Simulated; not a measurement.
**Run report: NbP, geometry relaxation (part 1 of 2)**

System: NbP (F-43m, 2 atoms in the cell).
Method: DFT, PBE, plane waves, PAW, no spin polarisation.

The structure was built on a prototype by a generator; it need not be a known phase. Some settings of this run were made unusual or wrong on purpose.

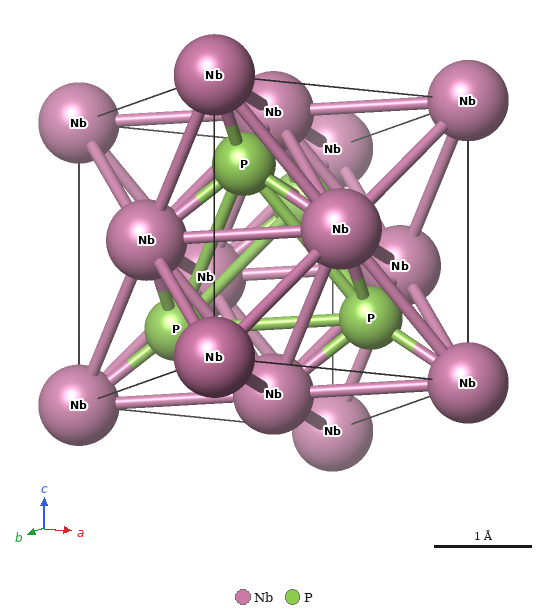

Fig. 1: The input geometry (ball-and-stick view of the cell 4 times as large as that of the calculation, set on its symmetry axes, seen at an oblique angle). An atom can appear more than once, as a periodic image. Near neighbours in the periodic cell (some may lie outside the picture): Nb has 12 Nb at 2.11 Å and 4 P at 1.29 Å; P has 4 Nb at 1.29 Å and 12 P at 2.11 Å.

### Input file
```yaml
crystal:
  lattice:
    - [0.0, 1.49329625, 1.49329625]
    - [1.49329625, 0.0, 1.49329625]
    - [1.49329625, 1.49329625, 0.0]
  atoms:
    - { symbol: Nb, position: [0.0, 0.0, 0.0] }
    - { symbol: P, position: [0.25, 0.25, 0.25] }
kpoints:
  mp_grid: { grid: [12, 12, 12] }
scf:
  occupations: { method: fermi_dirac, width: 0.08 }
  max_iter: 80
hamiltonian:
  xc: pbe
  pseudopotentials: { kind: paw }
output:
  forces: true
  stress: true
relax:
  f_tol: 0.005
  max_steps: 40
  cell: {}
```

Machine: 1 thread of Arm Neoverse V2, 112 GiB of memory available, shared host.

Launched with:
```bash
dft run input.yaml --threads 1 --pin off --max-ram 2048MiB --backend cpu --events-out ev --progress --plain --runs-dir out
```

### The program's output
```
The last accepted step is kept in [file] (removed where the run ends without a failure and the disk answers)
Engine: dft, aarch64-unknown-linux-gnu
Pseudopotentials: kind: paw
Pseudopotential: Nb, paw, valence charge 13, recommended cutoff 420 eV (normal), Nb.paw
Pseudopotential: P, paw, valence charge 5, recommended cutoff 420 eV (normal), P.paw
Functional definition: PBE
  parameter kappa = 0.804
  parameter beta = 0.06672455060314922
  exchange = pbe_x(kappa = kappa, mu = beta*pi^2/3)
  correlation = pbe_c(beta = beta)
Crystal: 2 atoms, lattice volume = 6.660 Å³
Basis set: ecut = 420 eV, 137 PW (Γ), exchange–correlation on 30×30×30 points (8 copies of the dense FFT grid, shifted against one another)
Bands: 13, of which v1, the nominal top of the filled ones, is band 9 counted from 1 (8 counted from 0)
Symmetry: 24 space group operations
Space group: F-43m (ITA 216), of the structure as read, at distance tolerance 1.9e-5 Å
k-points: 72 of 1728 (time reversal used)
Non-local potential: Nb, projectors of the file, l = 0: 3, l = 1: 2, l = 2: 2, l = 3: 1
Non-local potential: P, projectors of the file, l = 0: 2, l = 1: 2, l = 2: 2
PAW form: soft (Blöchl's): semilocal exchange-correlation on the pseudo side does not see the compensation charge
PAW one-centre angular grid: Nb, 590 points (default); XC on 64 Gauss nodes
PAW one-centre angular grid: P, 110 points (default); XC on 64 Gauss nodes
Initial density: superposition of atomic densities (neutral atoms: chi_scale 0, normalization atom), corrected by the library's trained network
Initial wavefunctions: pseudopotential atomic-orbital guess
Functional: x = pbe(κ = 0.804, μ = 0.2195149727645171), c = pbe(β = 0.06672455060314922)
SCF iter   1: F=—  HF=-6406.955350 eV  |F-HF|=—  |Δ(HF+E_count)|=         —  Δρ=8.08e0  dr2=2.39e3  ethr=1.77e-3  ⟨swp⟩=38.6  Hψ=27726  notcnv=0  defer=6
preconditioner: auto → LDOS  [metal: Δε(μ)=0.057 eV  Ē_g=39.674 eV  σ=0.080 eV  W_gap=0.17  n_scr=0 (ndim 8)  ℏωp=61.0 eV  f_vac=0.320  D(μ)=0.66/eV (n_scr^D=14)  β→1.0]
SCF iter   2: F=—  HF=-5225.555668 eV  |F-HF|=—  |Δ(HF+E_count)|=    1.18e3  Δρ=2.20e0  dr2=1.72e2  ethr=1.77e-3  ⟨swp⟩=10.6  Hψ=10205  notcnv=0  defer=4
preconditioner: auto → none  [metal: Δε(μ)=0.204 eV  Ē_g=37.510 eV  σ=0.080 eV  W_gap=0.48  n_scr=0 (ndim 8)  ℏωp=60.9 eV  f_vac=0.164  D(μ)=0.24/eV (n_scr^D=0)  β→0.5]
SCF iter   3: F=—  HF=-5155.794548 eV  |F-HF|=—  |Δ(HF+E_count)|=    6.98e1  Δρ=5.90e-1  dr2=8.57e0  ethr=1.77e-3  ⟨swp⟩=9.6  Hψ=6104  notcnv=0  defer=28
SCF iter   4: F=—  HF=-5153.078996 eV  |F-HF|=—  |Δ(HF+E_count)|=    2.72e0  Δρ=2.46e-1  dr2=7.89e-1  ethr=1.77e-3  ⟨swp⟩=7.4  Hψ=4120  notcnv=0  defer=12
SCF iter   5: F=—  HF=-5152.976750 eV  |F-HF|=—  |Δ(HF+E_count)|=   1.02e-1  Δρ=3.24e-2  dr2=2.65e-2  ethr=1.77e-3  ⟨swp⟩=4.1  Hψ=2413  notcnv=0  defer=7
SCF iter   6: F=—  HF=-5152.965917 eV  |F-HF|=—  |Δ(HF+E_count)|=   1.08e-2  Δρ=1.30e-2  dr2=4.34e-3  ethr=1.47e-4  ⟨swp⟩=2.9  Hψ=1823  notcnv=0  defer=7
SCF iter   7: F=—  HF=-5152.963847 eV  |F-HF|=—  |Δ(HF+E_count)|=   2.07e-3  Δρ=2.94e-3  dr2=1.98e-4  ethr=2.41e-5  ⟨swp⟩=2.7  Hψ=1663  notcnv=0  defer=6
SCF iter   8: F=—  HF=-5152.963740 eV  |F-HF|=—  |Δ(HF+E_count)|=   1.06e-4  Δρ=9.98e-5  dr2=3.71e-7  ethr=1.10e-6  ⟨swp⟩=2.7  Hψ=1699  notcnv=0  defer=5
SCF iter   9: F=—  HF=-5152.963794 eV  |F-HF|=—  |Δ(HF+E_count)|=   5.32e-5  Δρ=1.04e-5  dr2=2.04e-9  ethr=5.56e-10  ⟨swp⟩=8.2  Hψ=4663  notcnv=0
SCF iter  10: F=-5152.963794 eV  HF=-5152.963794 eV  |F-HF|=6.18e-11  |Δ(HF+E_count)|=   1.77e-9  Δρ=1.58e-6  dr2=8.21e-11  ethr=1.13e-11  ⟨swp⟩=3.5  Hψ=3988  notcnv=0
SCF 1 converged in 10 iterations: F = -5152.963794 eV  dr2 = 8.21e-11
  greatest PAW one-centre occupation: 1.083 electrons in one spin orbital (limit 2), on the Nb atom at site 0 (counted from 0), in its partial waves of l = 1
relax step   1: F+E_penalty+E_count = -5152.96379358 eV  Δ(F+E_penalty+E_count) = +0.000e0 eV  max|allowed force component| = 3.701e-16 eV/Å  Δτ_max = 0.0000 Å  P = +6650.438 GPa  Ω = 6.660 Å³  (10 SCF iters, dr2 threshold 1.00e-7 eV, accepted)
Crystal: 2 atoms, lattice volume = 7.682 Å³
Basis set: ecut = 420 eV, 169 PW (Γ), exchange–correlation on 30×30×30 points (8 copies of the dense FFT grid, shifted against one another)
Initial density: handed on by an earlier stage of this run
Initial wavefunctions: those handed on with the density
iter 1 solved again at ethr=1.36e-3 eV; its pass at ethr=3.10e-3 eV (dr2=2.44e-1 eV) is discarded
SCF iter   1: F=—  HF=-5188.404049 eV  |F-HF|=—  |Δ(HF+E_count)|=         —  Δρ=7.94e-2  dr2=2.45e-1  ethr=1.36e-3  ⟨swp⟩=1.2  Hψ=8671  notcnv=0
preconditioner: auto → none  [metal: Δε(μ)=0.059 eV  Ē_g=32.108 eV  σ=0.080 eV  W_gap=0.18  n_scr=0 (ndim 8)  ℏωp=53.6 eV  f_vac=0.001  D(μ)=0.44/eV (n_scr^D=0)]
SCF iter   2: F=—  HF=-5188.309250 eV  |F-HF|=—  |Δ(HF+E_count)|=   9.48e-2  Δρ=2.79e-2  dr2=1.99e-2  ethr=1.36e-3  ⟨swp⟩=3.7  Hψ=1939  notcnv=0
SCF iter   3: F=—  HF=-5188.305278 eV  |F-HF|=—  |Δ(HF+E_count)|=   3.97e-3  Δρ=4.73e-3  dr2=8.36e-4  ethr=1.11e-4  ⟨swp⟩=2.5  Hψ=1951  notcnv=0
SCF iter   4: F=—  HF=-5188.305475 eV  |F-HF|=—  |Δ(HF+E_count)|=   1.96e-4  Δρ=6.91e-4  dr2=1.40e-5  ethr=4.64e-6  ⟨swp⟩=2.7  Hψ=1720  notcnv=0
SCF iter   5: F=—  HF=-5188.305518 eV  |F-HF|=—  |Δ(HF+E_count)|=   4.36e-5  Δρ=1.34e-4  dr2=3.81e-7  ethr=7.78e-8  ⟨swp⟩=3.8  Hψ=2049  notcnv=0
SCF iter   6: F=-5188.305518 eV  HF=-5188.305518 eV  |F-HF|=1.31e-8  |Δ(HF+E_count)|=   9.08e-8  Δρ=2.13e-5  dr2=1.70e-8  ethr=1.11e-9  ⟨swp⟩=7.2  Hψ=4396  notcnv=0
SCF 2 converged in 6 iterations: F = -5188.305518 eV  dr2 = 1.70e-8
  greatest PAW one-centre occupation: 1.076 electrons in one spin orbital (limit 2), on the Nb atom at site 0 (counted from 0), in its partial waves of l = 1
relax step   2: F+E_penalty+E_count = -5188.30551840 eV  Δ(F+E_penalty+E_count) = -3.534e1 eV  max|allowed force component| = 9.529e-16 eV/Å  Δτ_max = 0.0000 Å  P = +4597.329 GPa  Ω = 7.682 Å³  energy of the carried Pulay correction = -1.838e-2 eV  (6 SCF iters, dr2 threshold 2.00e-7 eV, accepted)
[... from here on the SCF iterations and repeated set-up lines of each step are left out, up to the last step ...]
SCF 3 converged in 6 iterations: F = -5215.209361 eV  dr2 = 1.57e-8
relax step   3: F+E_penalty+E_count = -5215.20936134 eV  Δ(F+E_penalty+E_count) = -2.690e1 eV  max|allowed force component| = 1.508e-15 eV/Å  Δτ_max = 0.0000 Å  P = +3204.977 GPa  Ω = 8.804 Å³  energy of the carried Pulay correction = -3.578e-2 eV  (6 SCF iters, dr2 threshold 2.00e-7 eV, accepted)
SCF 4 converged in 6 iterations: F = -5236.285620 eV  dr2 = 4.80e-9
relax step   4: F+E_penalty+E_count = -5236.28562035 eV  Δ(F+E_penalty+E_count) = -2.108e1 eV  max|allowed force component| = 1.610e-15 eV/Å  Δτ_max = 0.0000 Å  P = +2240.418 GPa  Ω = 10.063 Å³  energy of the carried Pulay correction = -5.258e-2 eV  (6 SCF iters, dr2 threshold 2.00e-7 eV, accepted)
SCF 5 converged in 6 iterations: F = -5252.415802 eV  dr2 = 2.78e-9
relax step   5: F+E_penalty+E_count = -5252.41580166 eV  Δ(F+E_penalty+E_count) = -1.613e1 eV  max|allowed force component| = 1.462e-15 eV/Å  Δτ_max = 0.0000 Å  P = +1577.387 GPa  Ω = 11.437 Å³  energy of the carried Pulay correction = -6.834e-2 eV  (6 SCF iters, dr2 threshold 2.00e-7 eV, accepted)
SCF 6 converged in 6 iterations: F = -5264.808525 eV  dr2 = 1.61e-9
relax step   6: F+E_penalty+E_count = -5264.80852498 eV  Δ(F+E_penalty+E_count) = -1.239e1 eV  max|allowed force component| = 1.406e-15 eV/Å  Δτ_max = 0.0000 Å  P = +1118.722 GPa  Ω = 12.930 Å³  energy of the carried Pulay correction = -8.307e-2 eV  (6 SCF iters, dr2 threshold 2.00e-7 eV, accepted)
SCF 7 converged in 6 iterations: F = -5274.353324 eV  dr2 = 1.70e-9
relax step   7: F+E_penalty+E_count = -5274.35332386 eV  Δ(F+E_penalty+E_count) = -9.545e0 eV  max|allowed force component| = 4.580e-16 eV/Å  Δτ_max = 0.0000 Å  P = +796.288 GPa  Ω = 14.548 Å³  energy of the carried Pulay correction = -9.683e-2 eV  (6 SCF iters, dr2 threshold 2.00e-7 eV, accepted)
SCF 8 converged in 6 iterations: F = -5281.640704 eV  dr2 = 1.91e-9
relax step   8: F+E_penalty+E_count = -5281.64070365 eV  Δ(F+E_penalty+E_count) = -7.287e0 eV  max|allowed force component| = 2.729e-16 eV/Å  Δτ_max = 0.0000 Å  P = +557.128 GPa  Ω = 16.295 Å³  energy of the carried Pulay correction = -1.097e-1 eV  (6 SCF iters, dr2 threshold 2.00e-7 eV, accepted)
SCF 9 converged in 6 iterations: F = -5287.054281 eV  dr2 = 1.85e-9
relax step   9: F+E_penalty+E_count = -5287.05428056 eV  Δ(F+E_penalty+E_count) = -5.414e0 eV  max|allowed force component| = 3.123e-16 eV/Å  Δτ_max = 0.0000 Å  P = +377.121 GPa  Ω = 18.177 Å³  energy of the carried Pulay correction = -1.216e-1 eV  (6 SCF iters, dr2 threshold 2.00e-7 eV, accepted)
SCF 10 converged in 6 iterations: F = -5290.885702 eV  dr2 = 9.39e-10
relax step  10: F+E_penalty+E_count = -5290.88570180 eV  Δ(F+E_penalty+E_count) = -3.831e0 eV  max|allowed force component| = 2.128e-16 eV/Å  Δτ_max = 0.0000 Å  P = +238.765 GPa  Ω = 20.199 Å³  energy of the carried Pulay correction = -1.328e-1 eV  (6 SCF iters, dr2 threshold 2.00e-7 eV, accepted)
SCF 11 converged in 6 iterations: F = -5293.302323 eV  dr2 = 1.09e-9
relax step  11: F+E_penalty+E_count = -5293.30232324 eV  Δ(F+E_penalty+E_count) = -2.417e0 eV  max|allowed force component| = 6.014e-17 eV/Å  Δτ_max = 0.0000 Å  P = +125.262 GPa  Ω = 22.365 Å³  energy of the carried Pulay correction = -1.431e-1 eV  (6 SCF iters, dr2 threshold 2.00e-7 eV, accepted)
SCF 12 converged in 6 iterations: F = -5294.385783 eV  dr2 = 2.98e-9
relax step  12: F+E_penalty+E_count = -5294.38578264 eV  Δ(F+E_penalty+E_count) = -1.083e0 eV  max|allowed force component| = 1.110e-16 eV/Å  Δτ_max = 0.0000 Å  P = +33.627 GPa  Ω = 24.621 Å³  energy of the carried Pulay correction = -1.526e-1 eV  (6 SCF iters, dr2 threshold 2.00e-7 eV, accepted)
SCF 13 converged in 6 iterations: F = -5294.483716 eV  dr2 = 2.42e-11
relax step  13: F+E_penalty+E_count = -5294.48371564 eV  Δ(F+E_penalty+E_count) = -9.793e-2 eV  max|allowed force component| = 3.238e-17 eV/Å  Δτ_max = 0.0000 Å  P = -0.993 GPa  Ω = 25.641 Å³  energy of the carried Pulay correction = -1.565e-1 eV  (6 SCF iters, dr2 threshold 2.00e-7 eV, accepted)
SCF 14 converged in 6 iterations: F = -5294.483924 eV  dr2 = 4.05e-13
relax step  14: F+E_penalty+E_count = -5294.48392391 eV  Δ(F+E_penalty+E_count) = -2.083e-4 eV  max|allowed force component| = 1.203e-16 eV/Å  Δτ_max = 0.0000 Å  P = -0.014 GPa  Ω = 25.610 Å³  energy of the carried Pulay correction = -1.564e-1 eV  (6 SCF iters, dr2 threshold 2.00e-7 eV, accepted)
SCF 15 converged in 8 iterations: F = -5302.297112 eV  dr2 = 1.39e-11
relax step  15: F+E_penalty+E_count = -5302.29711208 eV  Δ(F+E_penalty+E_count) = -7.813e0 eV  max|allowed force component| = 7.401e-17 eV/Å  Δτ_max = 0.0000 Å  P = +158.133 GPa  Ω = 25.610 Å³  stress off target by 1.58e2 GPa  SCF on the basis re-selected at this cell (its energy is not comparable with the rows above)  (8 SCF iters)
SCF 16 converged in 5 iterations: F = -5304.392903 eV  dr2 = 4.91e-8
relax step  16: F+E_penalty+E_count = -5304.39290283 eV  Δ(F+E_penalty+E_count) = -2.096e0 eV  max|allowed force component| = 4.626e-17 eV/Å  Δτ_max = 0.0000 Å  P = +110.084 GPa  Ω = 28.141 Å³  energy of the carried Pulay correction = -1.413e-3 eV  (5 SCF iters, dr2 threshold 2.00e-7 eV, accepted)
SCF 17 converged in 6 iterations: F = -5305.885122 eV  dr2 = 1.37e-10
relax step  17: F+E_penalty+E_count = -5305.88512213 eV  Δ(F+E_penalty+E_count) = -1.492e0 eV  max|allowed force component| = 1.064e-16 eV/Å  Δτ_max = 0.0000 Å  P = +74.414 GPa  Ω = 30.765 Å³  energy of the carried Pulay correction = -3.456e-3 eV  (6 SCF iters, dr2 threshold 2.00e-7 eV, accepted)
SCF 18 converged in 6 iterations: F = -5306.926964 eV  dr2 = 2.84e-8
relax step  18: F+E_penalty+E_count = -5306.92696420 eV  Δ(F+E_penalty+E_count) = -1.042e0 eV  max|allowed force component| = 1.480e-16 eV/Å  Δτ_max = 0.0000 Å  P = +47.339 GPa  Ω = 33.546 Å³  energy of the carried Pulay correction = -5.329e-3 eV  (6 SCF iters, dr2 threshold 2.00e-7 eV, accepted)
SCF 19 converged in 6 iterations: F = -5307.609230 eV  dr2 = 3.48e-8
relax step  19: F+E_penalty+E_count = -5307.60923047 eV  Δ(F+E_penalty+E_count) = -6.823e-1 eV  max|allowed force component| = 9.483e-17 eV/Å  Δτ_max = 0.0000 Å  P = +26.392 GPa  Ω = 36.568 Å³  energy of the carried Pulay correction = -7.092e-3 eV  (6 SCF iters, dr2 threshold 2.00e-7 eV, accepted)
SCF 20 converged in 6 iterations: F = -5307.968400 eV  dr2 = 5.07e-8
relax step  20: F+E_penalty+E_count = -5307.96839985 eV  Δ(F+E_penalty+E_count) = -3.592e-1 eV  max|allowed force component| = 9.154e-17 eV/Å  Δτ_max = 0.0000 Å  P = +10.649 GPa  Ω = 39.766 Å³  energy of the carried Pulay correction = -8.710e-3 eV  (6 SCF iters, dr2 threshold 2.00e-7 eV, accepted)
SCF 21 converged in 6 iterations: F = -5308.061030 eV  dr2 = 6.81e-8
relax step  21: F+E_penalty+E_count = -5308.06103001 eV  Δ(F+E_penalty+E_count) = -9.263e-2 eV  max|allowed force component| = 1.295e-16 eV/Å  Δτ_max = 0.0000 Å  P = -0.046 GPa  Ω = 42.753 Å³  energy of the carried Pulay correction = -1.004e-2 eV  (6 SCF iters, dr2 threshold 2.00e-7 eV, accepted)
SCF 22 converged in 7 iterations: F = -5308.140675 eV  dr2 = 1.68e-11
relax step  22: F+E_penalty+E_count = -5308.14067495 eV  Δ(F+E_penalty+E_count) = -7.964e-2 eV  max|allowed force component| = 1.203e-16 eV/Å  Δτ_max = 0.0000 Å  P = +2.207 GPa  Ω = 42.753 Å³  stress off target by 2.21e0 GPa  SCF on the basis re-selected at this cell (its energy is not comparable with the rows above)  (7 SCF iters)
SCF 23 converged in 5 iterations: F = -5308.146157 eV  dr2 = 7.68e-8
relax step  23: F+E_penalty+E_count = -5308.14615707 eV  Δ(F+E_penalty+E_count) = -5.482e-3 eV  max|allowed force component| = 6.592e-17 eV/Å  Δτ_max = 0.0000 Å  P = +0.278 GPa  Ω = 43.482 Å³  energy of the carried Pulay correction = -1.090e-4 eV  (5 SCF iters, dr2 threshold 2.00e-7 eV, accepted)
SCF 24 converged in 4 iterations: F = -5308.146235 eV  dr2 = 2.72e-8
relax step  24: F+E_penalty+E_count = -5308.14623465 eV  Δ(F+E_penalty+E_count) = -7.757e-5 eV  max|allowed force component| = 9.368e-17 eV/Å  Δτ_max = 0.0000 Å  P = +0.008 GPa  Ω = 43.589 Å³  energy of the carried Pulay correction = -1.265e-4 eV  (4 SCF iters, dr2 threshold 1.93e-7 eV, accepted)
iter 1 solved again at ethr=8.53e-9 eV; its pass at ethr=3.10e-3 eV (dr2=1.54e-6 eV) is discarded
SCF iter   1: F=—  HF=-5308.146353 eV  |F-HF|=—  |Δ(HF+E_count)|=         —  Δρ=3.23e-5  dr2=5.74e-8  ethr=8.53e-9  ⟨swp⟩=4.3  Hψ=9437  notcnv=0
preconditioner: auto → Kerker (q_TF=auto, 2.354 Å⁻¹)  [metal: Δε(μ)=0.030 eV  Ē_g=6.525 eV  σ=0.080 eV  W_gap=0.09  n_scr=14 (ndim 8)  ℏωp=17.8 eV  f_vac=0.000  D(μ)=2.21/eV (n_scr^D=14)]
SCF iter   2: F=—  HF=-5308.146352 eV  |F-HF|=—  |Δ(HF+E_count)|=   1.27e-6  Δρ=1.71e-5  dr2=2.33e-8  ethr=3.19e-10  ⟨swp⟩=1.6  Hψ=1046  notcnv=0
SCF iter   3: F=—  HF=-5308.146353 eV  |F-HF|=—  |Δ(HF+E_count)|=   6.52e-7  Δρ=2.11e-6  dr2=2.12e-9  ethr=1.29e-10  ⟨swp⟩=2.4  Hψ=1550  notcnv=0
SCF iter   4: F=—  HF=-5308.146353 eV  |F-HF|=—  |Δ(HF+E_count)|=   7.16e-9  Δρ=4.91e-7  dr2=1.20e-10  ethr=1.18e-11  ⟨swp⟩=2.0  Hψ=1312  notcnv=0
SCF iter   5: F=-5308.146353 eV  HF=-5308.146353 eV  |F-HF|=0.00e0  |Δ(HF+E_count)|=  1.34e-10  Δρ=1.33e-7  dr2=1.12e-11  ethr=1.00e-12  ⟨swp⟩=6.7  Hψ=4091  notcnv=0
SCF 25 converged in 5 iterations: F = -5308.146353 eV  dr2 = 1.12e-11
relax step  25: F+E_penalty+E_count = -5308.14635282 eV  Δ(F+E_penalty+E_count) = -1.182e-4 eV  max|allowed force component| = 8.038e-17 eV/Å  Δτ_max = 0.0000 Å  P = +0.005 GPa  Ω = 43.589 Å³  stress off target by 4.90e-3 GPa  SCF on the basis re-selected at this cell (its energy is not comparable with the rows above)  (5 SCF iters)
```

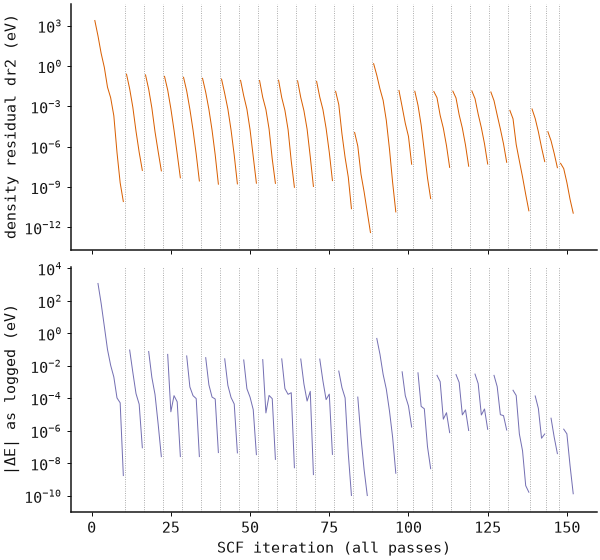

Fig. 2: Convergence of the self-consistent field: density residual dr2 and size of the energy change against the SCF iteration. The dotted lines part the SCF passes of the relaxation: geometry steps, rejected trials and re-solves on a re-selected basis. The 25 passes take 4 to 10 iterations each, 152 in all.

Timing: the run behind this (2 atoms in its input) took 38 s of wall time on one thread of Arm Neoverse V2. The machine was shared with other jobs. The program was a development build.
